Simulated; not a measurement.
## Run report: InP, band-structure calculation (part 2 of 2)

InP (4 atoms in the cell); DFT, PBE with spin-orbit coupling, plane waves, PAW; cutoff 420 eV, 12×12×4 k-mesh, Fermi–Dirac smearing of 0.02 eV. The structure was built on a prototype by a generator. The geometry comes from this level: r2SCAN.

Geometry of the input (Å; fractional positions):
```
4.1703  0.0000  0.0000
-2.0851  3.6115  0.0000
0.0000  0.0000  6.8449
In 0.3333  0.6667  0.0002
In 0.6667  0.3333  0.5002
P  0.3333  0.6667  0.3748
P  0.6667  0.3333  0.8748
```

File rho_z.tsv, continued
```
1.711220	1.303216e-1	0.000000e0	0.000000e0	0.000000e0	0.000000e0
1.853822	1.568178e-1	0.000000e0	0.000000e0	0.000000e0	0.000000e0
1.996423	1.831991e-1	0.000000e0	0.000000e0	0.000000e0	0.000000e0
2.139025	2.059740e-1	0.000000e0	0.000000e0	0.000000e0	0.000000e0
2.281627	2.275171e-1	0.000000e0	0.000000e0	0.000000e0	0.000000e0
2.424228	2.552815e-1	0.000000e0	0.000000e0	0.000000e0	0.000000e0
2.566830	2.979430e-1	0.000000e0	0.000000e0	0.000000e0	0.000000e0
2.709431	3.663456e-1	0.000000e0	0.000000e0	0.000000e0	0.000000e0
2.852033	4.705673e-1	0.000000e0	0.000000e0	0.000000e0	0.000000e0
2.994635	6.077013e-1	0.000000e0	0.000000e0	0.000000e0	0.000000e0
3.137236	7.525204e-1	0.000000e0	0.000000e0	0.000000e0	0.000000e0
3.279838	8.596216e-1	0.000000e0	0.000000e0	0.000000e0	0.000000e0
3.422440	8.813718e-1	0.000000e0	0.000000e0	0.000000e0	0.000000e0
3.565041	7.993040e-1	0.000000e0	0.000000e0	0.000000e0	0.000000e0
3.707643	6.406509e-1	0.000000e0	0.000000e0	0.000000e0	0.000000e0
3.850245	4.586677e-1	0.000000e0	0.000000e0	0.000000e0	0.000000e0
3.992846	3.005249e-1	0.000000e0	0.000000e0	0.000000e0	0.000000e0
4.135448	1.902101e-1	0.000000e0	0.000000e0	0.000000e0	0.000000e0
4.278050	1.273421e-1	0.000000e0	0.000000e0	0.000000e0	0.000000e0
4.420651	9.720708e-2	0.000000e0	0.000000e0	0.000000e0	0.000000e0
4.563253	8.551876e-2	0.000000e0	0.000000e0	0.000000e0	0.000000e0
4.705855	8.506213e-2	0.000000e0	0.000000e0	0.000000e0	0.000000e0
4.848456	9.297967e-2	0.000000e0	0.000000e0	0.000000e0	0.000000e0
4.991058	1.082640e-1	0.000000e0	0.000000e0	0.000000e0	0.000000e0
5.133660	1.303216e-1	0.000000e0	0.000000e0	0.000000e0	0.000000e0
5.276261	1.568178e-1	0.000000e0	0.000000e0	0.000000e0	0.000000e0
5.418863	1.831991e-1	0.000000e0	0.000000e0	0.000000e0	0.000000e0
5.561465	2.059740e-1	0.000000e0	0.000000e0	0.000000e0	0.000000e0
5.704066	2.275171e-1	0.000000e0	0.000000e0	0.000000e0	0.000000e0
5.846668	2.552815e-1	0.000000e0	0.000000e0	0.000000e0	0.000000e0
5.989270	2.979430e-1	0.000000e0	0.000000e0	0.000000e0	0.000000e0
6.131871	3.663456e-1	0.000000e0	0.000000e0	0.000000e0	0.000000e0
6.274473	4.705673e-1	0.000000e0	0.000000e0	0.000000e0	0.000000e0
6.417075	6.077013e-1	0.000000e0	0.000000e0	0.000000e0	0.000000e0
6.559676	7.525204e-1	0.000000e0	0.000000e0	0.000000e0	0.000000e0
6.702278	8.596216e-1	0.000000e0	0.000000e0	0.000000e0	0.000000e0
```

File v_z.tsv
```
# z_ang	v_es[eV]	v_tot[eV]	b_x[eV]	b_y[eV]	b_z[eV]
# format = dft-planar-average/11
# xc	pbe
# density_cutoff_ev	1680
# datasets	In=:simpson_from_first_knot:soft	P=:simpson_from_first_knot:soft
# lattice	4.170258463	-0.000000000	0.000000000
# lattice	-2.085129231	3.611549769	0.000000000
# lattice	0.000000000	0.000000000	6.844879525
# sites	4
# site	49	0.000000000	2.407699846	0.001694670
# site	49	2.085129231	1.203849923	3.424134432
# site	15	0.000000000	2.407699846	2.565135152
# site	15	2.085129231	1.203849923	5.987574915
0.000000	-5.909885e-1	-1.242585e1	0.000000e0	0.000000e0	0.000000e0
0.142602	2.156163e-1	-1.111221e1	0.000000e0	0.000000e0	0.000000e0
0.285203	1.177408e0	-9.436320e0	0.000000e0	0.000000e0	0.000000e0
0.427805	2.404074e0	-7.323105e0	0.000000e0	0.000000e0	0.000000e0
0.570407	3.895804e0	-4.828468e0	0.000000e0	0.000000e0	0.000000e0
0.713008	5.543385e0	-2.178720e0	0.000000e0	0.000000e0	0.000000e0
0.855610	7.127768e0	2.324721e-1	0.000000e0	0.000000e0	0.000000e0
0.998212	8.357794e0	1.954085e0	0.000000e0	0.000000e0	0.000000e0
1.140813	9.111879e0	2.787554e0	0.000000e0	0.000000e0	0.000000e0
1.283415	9.509740e0	3.106150e0	0.000000e0	0.000000e0	0.000000e0
1.426017	9.592216e0	3.105632e0	0.000000e0	0.000000e0	0.000000e0
1.568618	9.335623e0	2.583575e0	0.000000e0	0.000000e0	0.000000e0
1.711220	8.670276e0	1.457819e0	0.000000e0	0.000000e0	0.000000e0
1.853822	7.427813e0	-3.254690e-1	0.000000e0	0.000000e0	0.000000e0
1.996423	5.614567e0	-2.690572e0	0.000000e0	0.000000e0	0.000000e0
2.139025	3.536175e0	-5.326575e0	0.000000e0	0.000000e0	0.000000e0
2.281627	1.570869e0	-7.887258e0	0.000000e0	0.000000e0	0.000000e0
2.424228	-9.690059e-2	-1.015690e1	0.000000e0	0.000000e0	0.000000e0
2.566830	-1.534850e0	-1.214779e1	0.000000e0	0.000000e0	0.000000e0
2.709431	-2.656015e0	-1.378859e1	0.000000e0	0.000000e0	0.000000e0
2.852033	-3.213033e0	-1.480406e1	0.000000e0	0.000000e0	0.000000e0
2.994635	-3.083221e0	-1.501674e1	0.000000e0	0.000000e0	0.000000e0
3.137236	-2.387359e0	-1.451100e1	0.000000e0	0.000000e0	0.000000e0
3.279838	-1.456428e0	-1.356024e1	0.000000e0	0.000000e0	0.000000e0
3.422440	-5.909885e-1	-1.242585e1	0.000000e0	0.000000e0	0.000000e0
3.565041	2.156163e-1	-1.111221e1	0.000000e0	0.000000e0	0.000000e0
3.707643	1.177408e0	-9.436320e0	0.000000e0	0.000000e0	0.000000e0
3.850245	2.404074e0	-7.323105e0	0.000000e0	0.000000e0	0.000000e0
3.992846	3.895804e0	-4.828468e0	0.000000e0	0.000000e0	0.000000e0
4.135448	5.543385e0	-2.178720e0	0.000000e0	0.000000e0	0.000000e0
4.278050	7.127768e0	2.324721e-1	0.000000e0	0.000000e0	0.000000e0
4.420651	8.357794e0	1.954085e0	0.000000e0	0.000000e0	0.000000e0
4.563253	9.111879e0	2.787554e0	0.000000e0	0.000000e0	0.000000e0
4.705855	9.509740e0	3.106150e0	0.000000e0	0.000000e0	0.000000e0
4.848456	9.592216e0	3.105632e0	0.000000e0	0.000000e0	0.000000e0
4.991058	9.335623e0	2.583575e0	0.000000e0	0.000000e0	0.000000e0
5.133660	8.670276e0	1.457819e0	0.000000e0	0.000000e0	0.000000e0
5.276261	7.427813e0	-3.254690e-1	0.000000e0	0.000000e0	0.000000e0
5.418863	5.614567e0	-2.690572e0	0.000000e0	0.000000e0	0.000000e0
5.561465	3.536175e0	-5.326575e0	0.000000e0	0.000000e0	0.000000e0
5.704066	1.570869e0	-7.887258e0	0.000000e0	0.000000e0	0.000000e0
5.846668	-9.690059e-2	-1.015690e1	0.000000e0	0.000000e0	0.000000e0
5.989270	-1.534850e0	-1.214779e1	0.000000e0	0.000000e0	0.000000e0
6.131871	-2.656015e0	-1.378859e1	0.000000e0	0.000000e0	0.000000e0
6.274473	-3.213033e0	-1.480406e1	0.000000e0	0.000000e0	0.000000e0
6.417075	-3.083221e0	-1.501674e1	0.000000e0	0.000000e0	0.000000e0
6.559676	-2.387359e0	-1.451100e1	0.000000e0	0.000000e0	0.000000e0
6.702278	-1.456428e0	-1.356024e1	0.000000e0	0.000000e0	0.000000e0
```

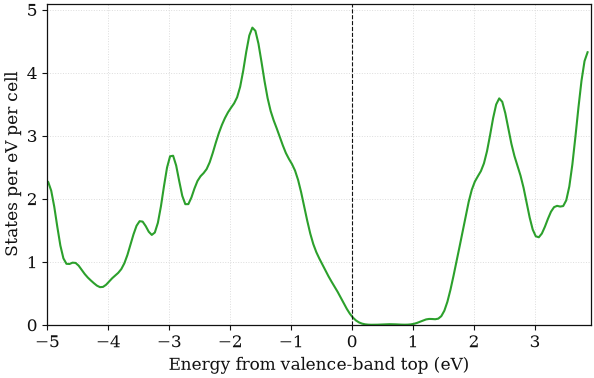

Figure 1. Density of states (the curve is built from the levels of the k mesh with Gaussians 0.3 eV wide, which also blur the band edges), with energies from the valence-band top. There is a gap of 0.62 eV on the k-point mesh. Small ripples come from the finite k-point mesh.

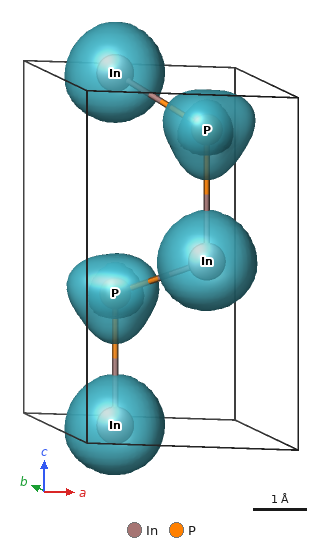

Figure 2. Isosurface of the valence charge density (pseudo) at 0.6 e/Å³ (cyan), seen slightly off an axis. Sticks mark near contacts. The outline is the cell set on symmetry axes. At this value the density breaks into separate islands; it holds about 60 % of the electrons treated as valence (semicore included). It is pinched off along the In–P (2.56 Å) contacts. On the grid the lowest density along these lines, outside the cores, is 0.44 e/Å³ (In–P, 2.56 Å). The fields are those of the smooth PAW valence density.

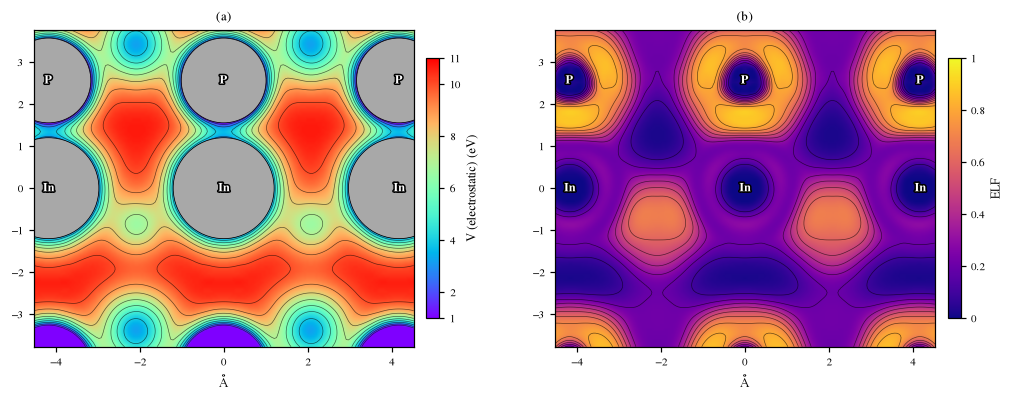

Figure 3. (a) electrostatic potential (local pseudopotential plus Hartree) felt by an electron; (b) electron localisation function on the (010) plane of the conventional cell. Grey discs, where drawn, cover atomic cores. Atoms in the plane: In and P. In–P (2.56 Å): the ELF is about 0.55 at the midpoint. Outside the cores the potential energy rises away from the atoms and is highest about 2.4 Å from the nearest atoms; outside the discs it spans about 9 eV, and its zero is arbitrary.

Summary

- outcome: converged
- space group (tolerance 0.01 Å): P6₃mc (186)
- electrons treated: 36
- free energy: −12711.8331 eV
- Fermi energy: 7.080 eV
- band gap: 0.62 eV
- net moment of the cell: 0.00 μB
- integrated absolute moment: 0.00 μB
- pressure: 1.56 GPa
- largest force (length of the vector): 0.004 eV/Å
- wall time: 56 s (CPU time 1.8 min)
- peak memory: 0.84 GiB

Hardware used: 2 threads of Arm Neoverse V1. The host was shared with other jobs. The program was a development build.
